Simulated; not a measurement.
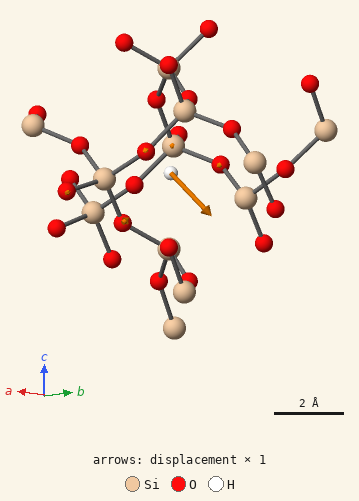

This is a relaxation of a defect cell of composition Si24O47H (cell charge +1). The starting structure is drawn; orange arrows show the displacements, at their true length.

Style: ball-and-stick. Shown: the atoms within 5.0 Å of the atom that moves most (axes of the cell of the calculation (origin shifted)), from a free direction.

Theory: DFT, PBEsol, PAW, plane waves. Set-up: plane-wave cutoff 420 eV; k-point mesh 1 × 1 × 1; mesh shifted by (0.25, 0.25, 0.25); no spin polarisation; atoms relaxed in a fixed cell; force threshold 0.03 eV/Å; at most 80 steps.

**Atoms of which element are displaced furthest, and by how much?**

Hydrogen: up to 1.77 Å, against 0.26 Å for oxygen.

**Describe the change and its energy.**

Over 12 geometry steps the energy falls by 4.928 eV per cell of the calculation. Largest force component: 3.1 eV/Å at the start, 0.021 eV/Å at the end. The atom that moves furthest is the H atom (1.77 Å roughly along [−1 1 −2]). Largest moves by element: H 1.77 Å, O 0.26 Å, Si 0.13 Å. The cell stays as it was. Among the contacts that change: H–Si 2.435 → 1.649 Å, H–Si 2.344 → 1.690 Å, O–Si 1.567 → 1.648 Å, O–Si 1.664 → 1.592 Å. New near contacts form: H–Si (2.34 → 1.69 Å), H–Si (2.43 → 1.65 Å). Bond angles that change, for instance: Si–O–Si 143.3° → 155.3°, Si–O–Si 147.4° → 156.5°, O–Si–O 110.1° → 117.6°.

Limits of the set-up: the cell is charged, on a uniform background, and energies carry no finite-size correction.

The PBEsol relaxation behind this (72 atoms in its input) took 14 s of wall time on one NVIDIA GB300 GPU, with 8 threads of Arm Neoverse V2. The host was shared with other jobs. The program was a development build.
